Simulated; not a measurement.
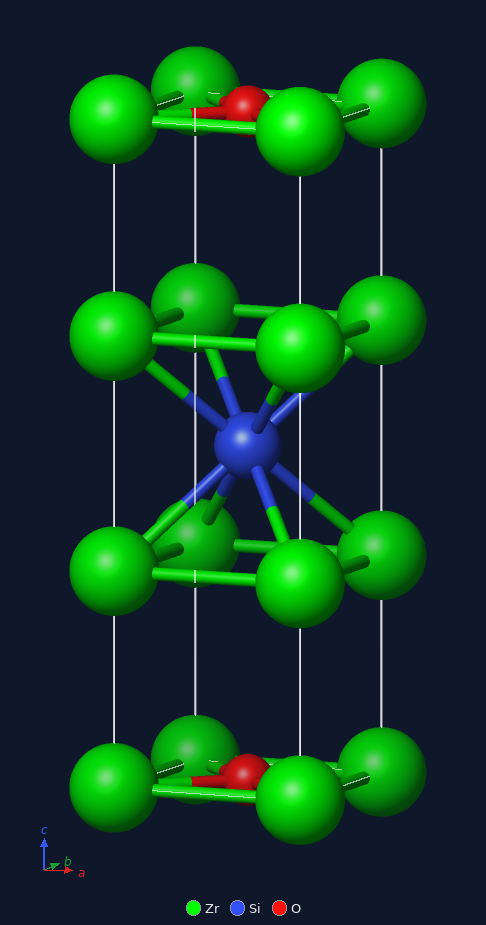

The figure gives a ball-and-stick picture of the atoms, viewed slightly off an axis. The outline marks the conventional unit cell. Cell: a = 3.06 Å, b = 3.06 Å, c = 10.19 Å, α = 90.00°, β = 90.00°, γ = 90.00°.

The cell started as a random cell made by a generator, so it need not be a real form of the compound. Earlier steps of the study may have refined or changed the cell and positions. It was run through an electronic-structure code as a DFT input.

Q: In words:

A: The formula is Zr$_{3}$SiO. The lattice is primitive tetragonal and the space group P4/mmm (No. 123). Counting shared atoms by their share gives 3 Zr, 1 Si, 1 O, or 5 atoms. Each Si has eight Zr in a distorted cubic arrangement at about 2.8 Å. O sits among four Zr in a square planar arrangement at about 2.2 Å. Zr takes two kinds of site: 1a with four Zr and four O (about 3.1 Å to Zr, 2.2 Å to O); 2g with four Zr and four Si (about 3.1 Å to Zr, 2.8 Å to Si). Some metal-metal contacts may not be counted. The contacts within bonding distance build ZrO and Zr2Si layers parallel to (001).

Electronic-structure method: DFT PBE, scalar-relativistic, plane waves, PAW. Parameters: a basis cut at 420 eV, 12×12×4 k-mesh, Gaussian smearing of 0.1 eV, no spin polarisation.

Q: Predict the gap.

A: No gap: in this calculation bands cross the Fermi level.

Q: Give the Bader charge of each element.

A: Zr +0.59 to +1.41 e; Si -1.15 e; O -1.43 e.

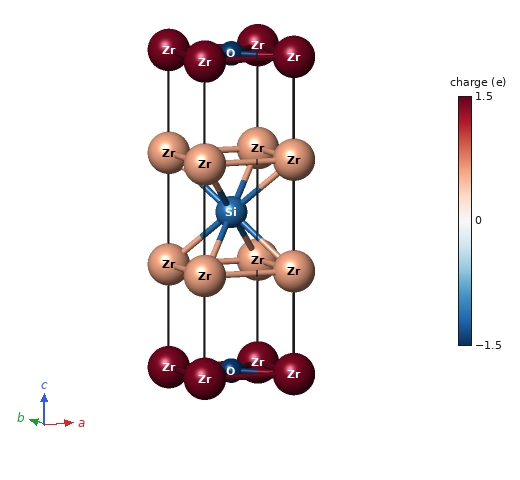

The atoms coloured by those charges. The run's cell of 5 atoms is drawn.

Q: Are forces and stress small enough to call this relaxed?

A: Yes. All forces vanish to within 0.01 eV/Å. The pressure is 0.0 GPa, close to zero.

The PBE single point behind this (5 atoms in its input) needed 62 s on one thread of Arm Neoverse V1, with a peak memory of 0.54 GiB. Launch command: `dft run input.yaml --threads 1 --pin off --max-ram 2560MiB --backend cpu --events-out ev --progress --plain --runs-dir out`. The host was shared with other jobs. The program was a development build.
